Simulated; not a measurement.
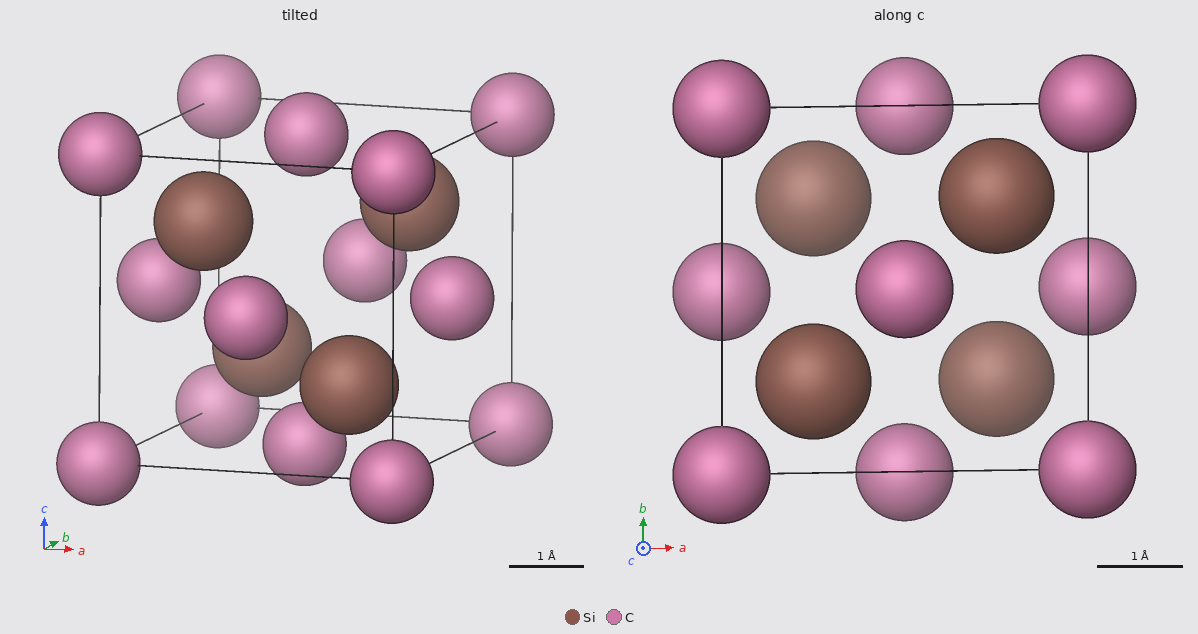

Structure drawing (spheres-only), viewed slightly off an axis and along the c axis. Thin lines show the drawn cell (a repeat of the simulation cell), with boundary atoms drawn in all their periodic places.

SiC, a = 4.309 Å, b = 4.309 Å, c = 4.309 Å, α = 89.16°, β = 89.16°, γ = 89.16°. Strictly the space group is R3m (No. 160, within 0.01 Å). It is a distorted form of a face-centred cubic structure, space group F-43m (No. 216) within 0.25 Å: zinc blende (sphalerite type). Provenance: a structure type filled with these elements by a generator (whether the compound takes this form wasn't checked). The cell was then strained or its atoms displaced on purpose. The program was used for an electronic-structure calculation on it.

This one geometry was computed with an electronic-structure code (DFT, plane waves, PAW) at three levels of theory: r2SCAN, HSE06 and PBE. It was relaxed with r2SCAN and then strained.

Which level gives the highest pressure at this volume, and what does that say about its equilibrium volume?

Highest: PBE (11.6 GPa), which points to the largest equilibrium volume. Lowest, with the smallest volume: HSE06 (6.9 GPa). Levels within 0.5 GPa of each other can't be told apart.

How does the band gap change with the level of theory?

PBE: a gap of 1.24 eV, indirect; r2SCAN: a gap of 1.60 eV, indirect; HSE06: a gap of 2.12 eV, indirect.

Collect the results in a table.

| level | cutoff (eV) | k-mesh of the run's cell | gap (eV) | pressure (GPa) |
| --- | --- | --- | --- | --- |
| r2SCAN | 500 | 10×10×10 | 1.60 | 8.1 |
| HSE06 | 420 | 8×8×8 | 2.12 | 6.9 |
| PBE | 420 | 10×10×10 | 1.24 | 11.6 |

Gaps are taken on the k-mesh or band path of each run.

Wall time of the runs with 2 atoms in the input: PBE single point, 0.95 s; r2SCAN single point, 1.8 s; HSE06 single point, 17 s. They ran on 4 threads (processor not recorded). This isn't a like-for-like benchmark. The program was a development build.
